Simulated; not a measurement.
TiCo

```
Co Ti
1.0
     2.01461   -2.01461    0.00000
     0.00000    2.01461   -2.01461
     6.69953    6.69953    6.69953
Co Ti
3 3
Cartesian
  0.0000 0.0000 0.0000
  3.5762 1.5616 1.5616
  5.1379 5.1379 3.1233
  1.7881 1.7882 -0.2265
  3.3498 3.3498 3.3498
  6.9260 4.9114 4.9114
```

Space group R-3m; started from the CuPt (L1_1) prototype, which need not be the ambient phase; spin-polarised.

Method: DFT r2SCAN, scalar-relativistic, plane waves, PAW.

Core electrons are frozen (PAW), and the valence fields are smoothed inside the atomic spheres.

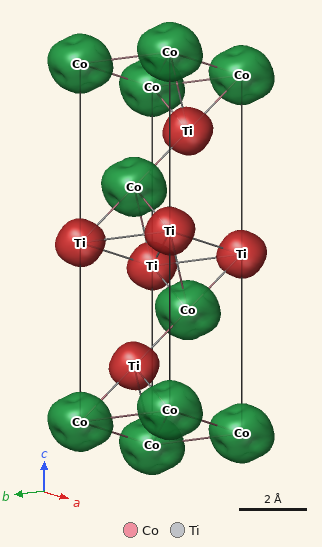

Figure 1. Isosurfaces of the spin density at +0.04 (green) and −0.04 e/Å³ (red), seen at an oblique angle. Sticks mark near contacts.

Q: Describe the spin distribution.

A: The spin density sits on Co: +1.2 μB (×3) in one cell of 6 atoms, with smaller moments on other sites: Ti (up to −0.25 μB): parallel moments on the main sites in this solution. The cell of the calculation (2 atoms) carries 0.8 μB of net spin moment.

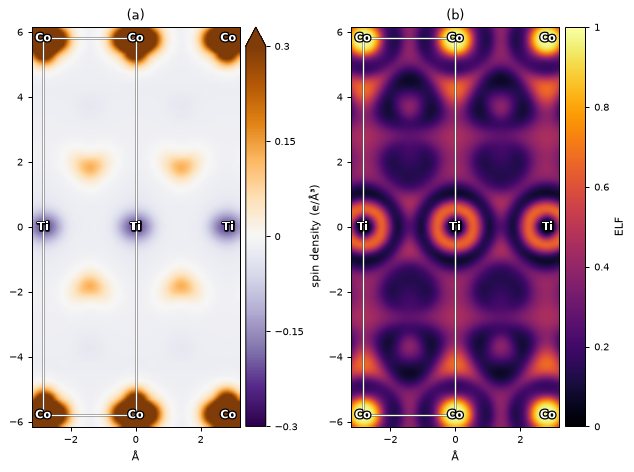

Figure 2. (a) magnetisation density (up minus down); (b) electron localisation function on the (100) plane of the conventional cell.

Q: Interpret the plot.

A:
- Atoms in the plane: Co and Ti.
- Atoms just off the plane (Co, 0.8 Å away and Ti, 0.8 Å away) can leave unmarked features too.
- Co–Co (2.85 Å): the ELF is about 0.35 at the midpoint.
- Ti–Ti (2.85 Å): the ELF is about 0.25 at the midpoint: no shared electron pair shows on this line.
- The features right at Co and Ti lie inside the PAW spheres, where the map follows smoothed inner orbitals and isn't to be read closely.

Q: Does the calculation make it a metal, or give it a gap?

A: It has no gap at the Fermi level in this calculation.

Cost: the r2SCAN cell relaxation behind this (2 atoms in its input) needed 2.3 min of wall time on one thread of Intel Xeon 6975P-C (Granite Rapids), with a peak memory of 0.98 GiB. Command: `dft run input.yaml --threads 1 --pin off --max-ram 2560MiB --backend cpu --events-out ev --progress --plain --runs-dir out`. The host was shared, and the program was a development build.
